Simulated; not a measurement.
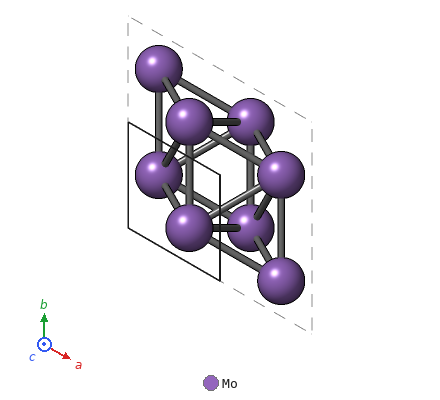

The structure, seen along [001]; the drawing may span several cells.

Given this structure, the end point of a relaxation with the program, DFT r2SCAN, scalar-relativistic, plane waves, PAW; the starting structure was generated, so it need not be a known form of this composition, written in its standard cell:

```
Mo
1.0
     2.73653    0.00000    0.00000
    -1.36827    2.36991    0.00000
     0.00000    0.00000    4.92632
Mo
2
Cartesian
  0.0000 1.5799 1.2316
  1.3683 0.7900 3.6947
```

> Predict the [001] zone-axis pattern (200 kV, kinematic, B = 1 Å²).

The spots form a hexagonal net with both shortest vectors at d = 2.37 Å, 60.0° apart. They are 1 -1 0 and 1 0 0. The pattern has symmetry 6mm. No reflection of this zone is absent.

Strongest reflections with d > 0.80 Å, one of each family (|F|² from tabulated Gaussian fits of the electron scattering factors, times a small damping for the curvature of the Ewald sphere):

```
   hkl  d (Å)  I (strongest = 100)
2 -1 0  1.368                  100
 1 0 0  2.370                   91
 2 0 0  1.185                   16
3 -1 0  0.896                    6
```

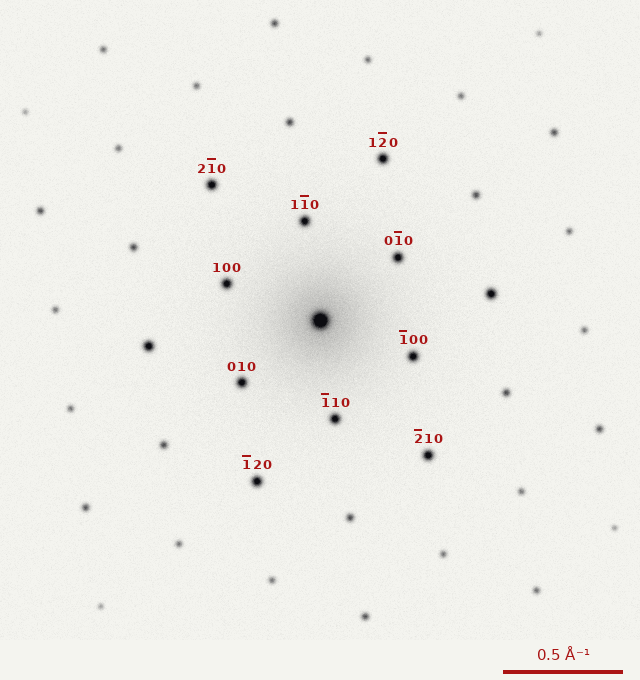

Calculated pattern, seen from the source side with [001] pointing towards the source.

Run time: the r2SCAN cell relaxation behind this (2 atoms in its input) took 85 s of wall time on one thread (processor not recorded). The program was a development build.
